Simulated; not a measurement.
Input file:

```
crystal:
  lattice:
    - [2.69093215, 0.0, 0.0]
    - [-1.34546608, 2.3304156, 0.0]
    - [0.0, 0.0, 4.5281893]
  atoms:
    - { symbol: Al, position: [0.33333333, 0.66666667, 0.5] }
    - { symbol: Cu, position: [0.66666667, 0.33333333, 0.0] }
basis:
  ecutwfc: 420
kpoints:
  mp_grid: { grid: [24, 24, 12] }
hamiltonian:
  xc: pbe
scf:
  occupations: { method: gaussian, width: 0.1 }
output:
  forces: true
  stress: true
  eigenvalues: true
  write_density: true
  write_potential: true
  elf: true
  volumetric_format: npy
relax:
  adjacent_minimum: "off"
  f_tol: 0.01
  max_steps: 80
  cell: { stress_tol: 0.05 }
```

Launched as:

```sh
dft run input.yaml --threads 1 --pin off --max-ram 2560MiB --backend cpu --events-out ev --progress --plain --runs-dir out
```

Below, planes, directions and counts refer to the conventional cell (a = 2.79 Å, b = 2.79 Å, c = 4.08 Å, α = 90.00°, β = 90.00°, γ = 120.00°).

The fields are those of the relaxed geometry.

Space group P-6m2; a structure generated by program, which may or may not match a known phase; computed without spin polarisation.

All numbers below come from an electronic-structure code, DFT PBE, scalar-relativistic, plane waves, PAW.

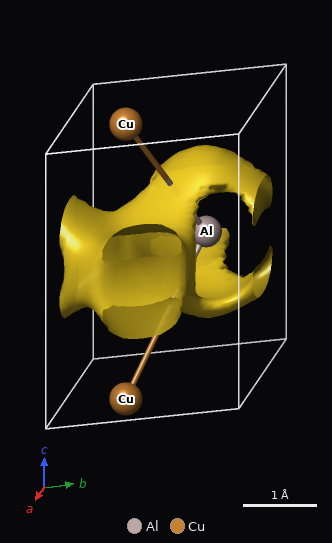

AlCu. Isosurface of the ELF at 0.55 (yellow), seen at an oblique angle. Core shells and regions of very low density are left out. Sticks mark near contacts.

What do the ELF domains correspond to?

At this value the surface marks out sheets that run through the cell in two directions, counted in one cell of 2 atoms. Regions shared between cells count once. Along the contacts the grid gives the following. Al–Cu (2.60 Å): the ELF is about 0.45 at the midpoint. Al–Al (2.79 Å): the ELF is about 0.60 at the midpoint.

The PBE cell relaxation behind this (2 atoms in its input) took 2.6 min of wall time on one thread of Intel Xeon at 2.7 GHz, with a peak memory of 0.54 GiB. The host was shared, so the time is rough. The program was a development build.
